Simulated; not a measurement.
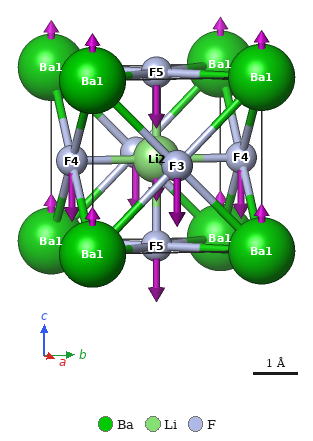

The lowest optical mode of crystalline BaLiF$_{3}$ (a generated structure), space group Pm-3m (No. 221), at the zone centre. The purple arrows give the relative displacements of the atoms. Style: ball-and-stick. Shown: the cell of the calculation, from a free direction.

Level of theory: DFT PBE, scalar-relativistic, plane waves, PAW.

The input:
```yaml
crystal:
  lattice:
    - [4.0357320339, 0.0, 0.0]
    - [0.0, 4.0357320339, 0.0]
    - [0.0, 0.0, 4.0357320339]
  atoms:
    - { symbol: Ba, position: [0.0, 0.0, 0.0] }
    - { symbol: Li, position: [0.5, 0.5, 0.5] }
    - { symbol: F, position: [0.0, 0.5, 0.5] }
    - { symbol: F, position: [0.5, 0.0, 0.5] }
    - { symbol: F, position: [0.5, 0.5, 0.0] }
basis:
  ecutwfc: 420
kpoints:
  mp_grid: { grid: [6, 6, 6] }
hamiltonian:
  xc: pbe
scf:
  occupations: { method: fixed }
output:
  eigenvalues: true
phonons:
  method: dfpt
  dielectric: true
  rigid_motions: translations
  eigenvectors: true
  qmesh: [2, 2, 2]
  temperatures: { t_max: 1000, t_step: 100 }
  qpath:
    path:
      - [[0.0, 0.0, 0.0], [0.0, 0.5, 0.0], [0.5, 0.5, 0.0], [0.0, 0.0, 0.0], [0.5, 0.5, 0.5], [0.0, 0.5, 0.0]]
      - [[0.5, 0.5, 0.5], [0.5, 0.5, 0.0]]
    npoints: 8
```

Launched with:
```bash
dft run input.yaml --threads 1 --pin off --max-ram 2048MiB --backend cpu --events-out ev --progress --plain --runs-dir out
```

Frequencies are those without the non-analytic (LO–TO) term.

Q: Is this crystal at a minimum with respect to the drawn distortion?

A: Yes: this softest mode has a real frequency, and so have all others here. That speaks for this wave vector alone: the rest of the zone isn't judged here. This is the T₁u mode (triply degenerate; one member of the set is drawn) at 107 cm⁻¹, the lowest optical level, infrared-active by symmetry. All motion is along c; the kinetic energy is shared as F 67 %, Ba 31 %, Li 2 %. Its infrared intensity is 16 (D/Å)²/amu for the set.

Timing: the PBE phonon run behind this needed 4.1 min on one thread of Arm Neoverse V2, with a peak memory of 0.76 GiB. The host was shared, and the program was a development build.
